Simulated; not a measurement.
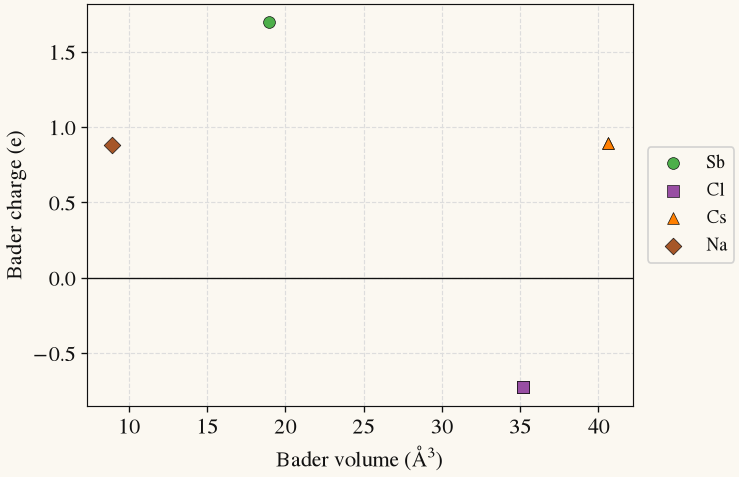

Bader charges of the atoms (positive: electrons lost), against the volumes of their basins.

The input:

```
crystal:
  lattice:
    - [0.0, 5.437567, 5.437567]
    - [5.437567, 0.0, 5.437567]
    - [5.437567, 5.437567, 0.0]
  atoms:
    - { symbol: Na, position: [0.0, 0.0, 0.0] }
    - { symbol: Sb, position: [0.5, 0.5, 0.5] }
    - { symbol: Cs, position: [0.25, 0.25, 0.25] }
    - { symbol: Cs, position: [0.75, 0.75, 0.75] }
    - { symbol: Cl, position: [0.7477, 0.2523, 0.2523] }
    - { symbol: Cl, position: [0.2523, 0.7477, 0.2523] }
    - { symbol: Cl, position: [0.2523, 0.7477, 0.7477] }
    - { symbol: Cl, position: [0.7477, 0.2523, 0.7477] }
    - { symbol: Cl, position: [0.2523, 0.2523, 0.7477] }
    - { symbol: Cl, position: [0.7477, 0.7477, 0.2523] }
  symmetry: { tolerance: 0.0003 }
kpoints:
  mp_grid: { grid: [4, 4, 4], shift: [0, 0, 0] }
  band_path:
    path:
      - [0.375, 0.375, 0.75]
      - [0.0, 0.0, 0.0]
      - [0.5, 0.5, 0.5]
      - [0.5, 0.25, 0.75]
      - [0.5, 0.0, 0.5]
    npoints: 13
magnetization:
  spin_polarized: false
scf:
  occupations: { method: fermi_dirac }
  lower_state_search: "off"
  max_iter: 200
hamiltonian:
  pseudopotentials: { kind: paw }
  xc: r2scan
basis:
  ecutwfc: 500
  fft_grid_basis: typed
output:
  forces: true
  stress: true
  eigenvalues: true
  bader: true
  populations: true
  elf: true
  write_potential: true
  volumetric_format: npy
  dos:
    e_range: [-12, 8]
    de: 0.05
    projected: { site_lists: { Cl: [Cl], Cs: [Cs], Na: [Na], Sb: [Sb] } }
checkpoint:
  read: saved_state
```

**Which way does charge flow, and how much?**

The Bader charges are Sb +1.69 e, Cs +0.90 e, Na +0.88 e and Cl −0.73 e. Summed over the cell, Cs gives up most (1.8 e) and Cl takes most (4.4 e).

**Which atoms take the most room?**

Cs has the largest basins, 40.6 Å³ on average, and Na the smallest, 8.9 Å³.

The structure was built from a prototype or by substitution, so it need not be a known phase. The atoms aren't at rest in this cell (largest force 0.3 eV/Å), so the relaxed material can differ.

Time and hardware: the run behind this (10 atoms in its input) took 3.5 min (wall time) on one thread (processor not recorded). The program was a development build.
